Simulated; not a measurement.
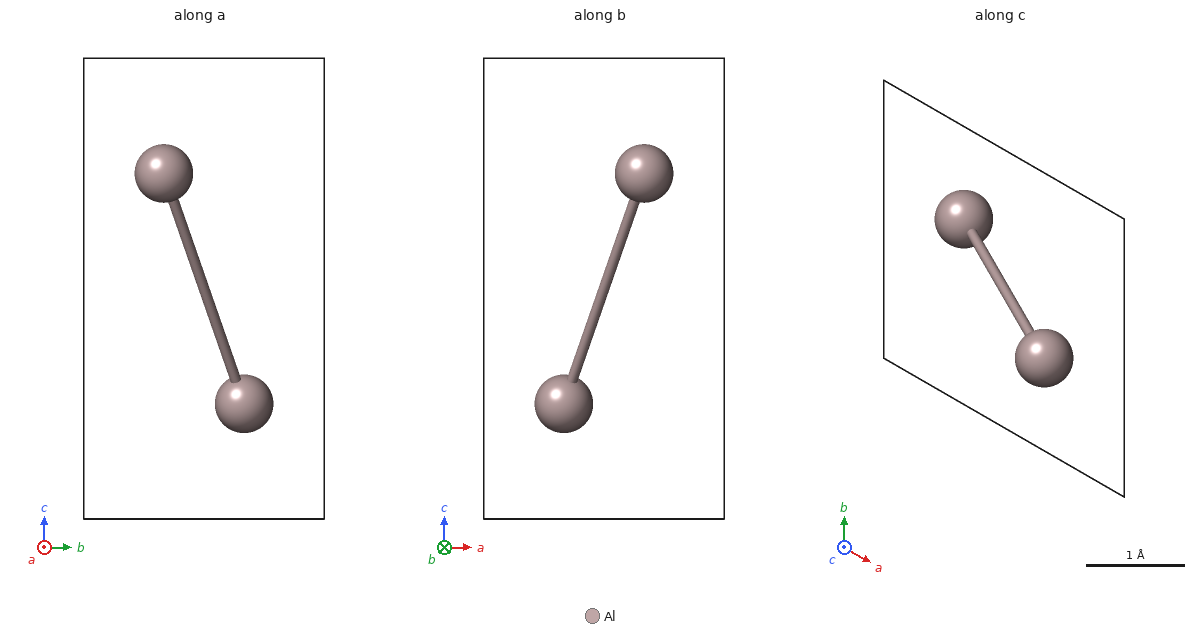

Ball-and-stick drawing of the structure, looking along the a axis, along the b axis and along the c axis. The conventional unit cell is drawn as a box.

Lattice parameters: a = 2.8515 Å, b = 2.8515 Å, c = 4.7262 Å, α = 90.000°, β = 90.000°, γ = 120.000°.

Q: Convert the drawing into a CIF with its space group and independent sites.

A:
```cif
data_structure
_symmetry_space_group_name_H-M 'P 63/m m c'
_symmetry_Int_Tables_number 194
_cell_length_a 2.8515
_cell_length_b 2.8515
_cell_length_c 4.7262
_cell_angle_alpha 90.000
_cell_angle_beta 90.000
_cell_angle_gamma 120.000
_cell_volume 33.28
loop_
_atom_site_label
_atom_site_type_symbol
_atom_site_symmetry_multiplicity
_atom_site_Wyckoff_symbol
_atom_site_fract_x
_atom_site_fract_y
_atom_site_fract_z
_atom_site_occupancy
Al1 Al 2 c 0.6667 0.3333 0.7500 1
```

The model was built from a random cell made by a generator, so it need not be a real form of the element. The final geometry of a relaxation with DFT PBE, scalar-relativistic, plane waves, PAW is shown.

Timing: the PBE cell relaxation behind this (2 atoms in its input) took 37 s of wall time on one thread (processor not recorded). The program was a development build.
